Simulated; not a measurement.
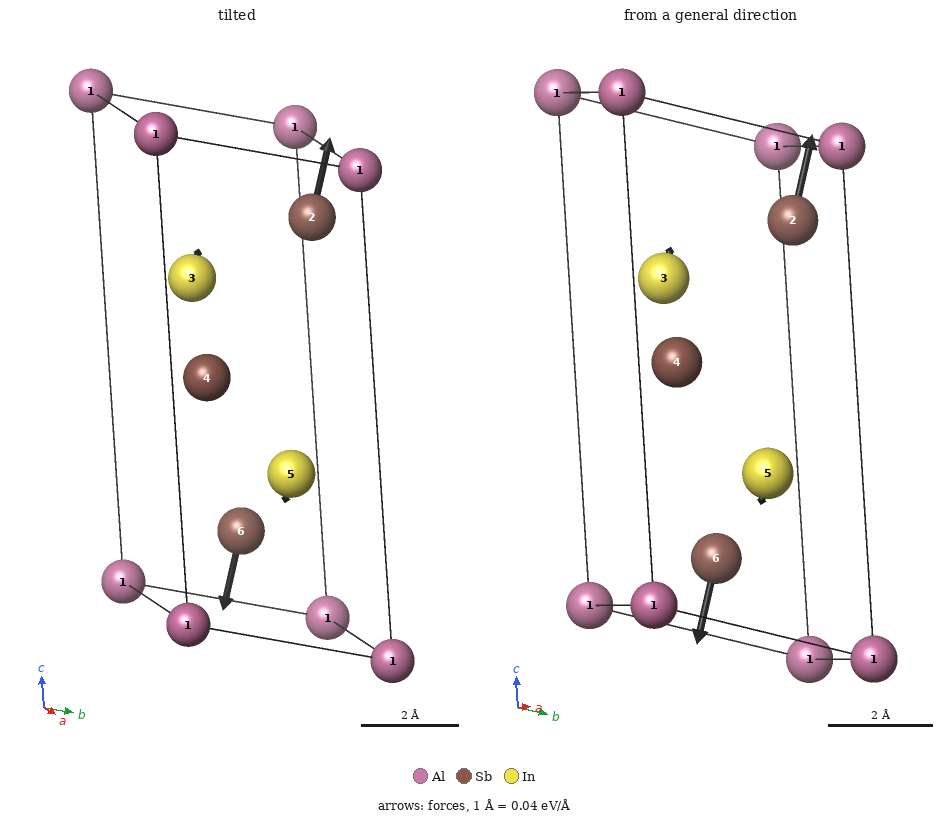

Drawn in the spheres-only manner and seen slightly off an axis and from a general direction. Atoms at the boundary of the cell (the run's own, in a reduced setting) (the box) are drawn once for each face, edge or corner they touch. The arrows are the computed forces on the atoms.

System: AlIn$_{2}$Sb$_{3}$. Electronic-structure method: DFT, PBE with spin-orbit coupling, plane waves, PAW. Parameters: a 420 eV plane-wave basis, k-points about 0.24 Å⁻¹ apart, Fermi-Dirac smearing of 0.02 eV, no moments seeded, so the run stays non-magnetic, spinor wavefunctions.

Do the forces show a relaxed structure?

No. The atoms still feel forces of up to about 0.05 eV/Å, above a usual threshold of 0.01 to 0.03 eV/Å.

Identify the atom with the maximum force.

Sb2 and Sb6, about 0.05 eV/Å.

The model was built from a structure type filled with these elements by a generator (whether the compound takes this form wasn't checked). Earlier steps of the study, as a rule a relaxation of our own, may have changed the cell and positions, so they can lie some per cent off the listed ones. The program was used for an electronic-structure calculation on it.

Time and hardware: the run behind this (6 atoms in its input) took 2.3 min on 4 threads of Arm Neoverse V1, with a peak memory of 2.6 GiB. Command: `dft run input.yaml --threads 4 --pin off --max-ram 6451MiB --backend cpu --events-out ev --progress --plain --runs-dir out`. The host was shared, and the program was a development build.
